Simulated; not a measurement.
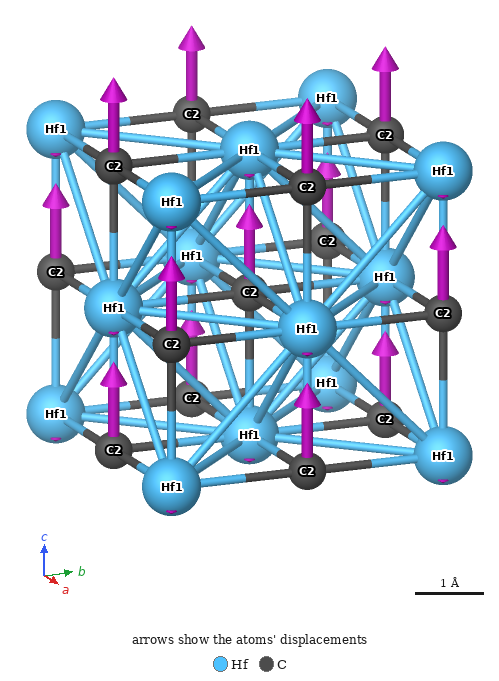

The lowest optical mode of a crystal of HfC (a generated structure) at a fixed volume, space group Fm-3m (No. 225), at the zone centre. The purple arrows give the relative displacements of the atoms. Style: ball-and-stick. Shown: the conventional cell (4 times the calculation's cell), slightly off an axis. Lengths and directions refer to the drawn axes.

All numbers below come from an electronic-structure code, DFT LDA, scalar-relativistic, plane waves, PAW.

Input file:
```yaml
crystal:
  lattice:
    - [0.0, 2.1976, 2.1976]
    - [2.1976, 0.0, 2.1976]
    - [2.1976, 2.1976, 0.0]
  atoms:
    - { symbol: Hf, position: [0.0, 0.0, 0.0] }
    - { symbol: C, position: [0.5, 0.5, 0.5] }
basis:
  ecutwfc: 420
kpoints:
  mp_grid: { grid: [16, 16, 16] }
hamiltonian:
  xc: lda
scf:
  occupations: { method: fermi_dirac, width: 0.15 }
output:
  eigenvalues: true
phonons:
  method: dfpt
  eigenvectors: true
```

Run as
```bash
dft run input.yaml --threads 1 --pin off --max-ram 1228MiB --backend cpu --events-out ev --progress --plain --runs-dir out
```

The frequencies depend somewhat on the k-mesh and the smearing.

Question: Is the structure stable against all modes at this point?

Answer: Yes: this softest mode has a real frequency, and so have all others here. That speaks for this wave vector alone: the rest of the zone isn't judged here. This is the T₁u mode (triply degenerate; one member of the set is drawn) at 575 cm⁻¹, the only optical level, infrared-active by symmetry. The C sublattice moves against the Hf sublattice, along c; it stretches short C–Hf bonds (2.20 Å); the kinetic energy is shared as C 94 %, Hf 6 %. In this calculation the crystal has no gap, so free carriers would screen its infrared response.

Cost: the LDA phonon run behind this took 26 s of wall time on one thread of Intel Xeon 6975P-C (Granite Rapids), with a peak memory of 0.78 GiB. The host was shared, and the program was a development build.
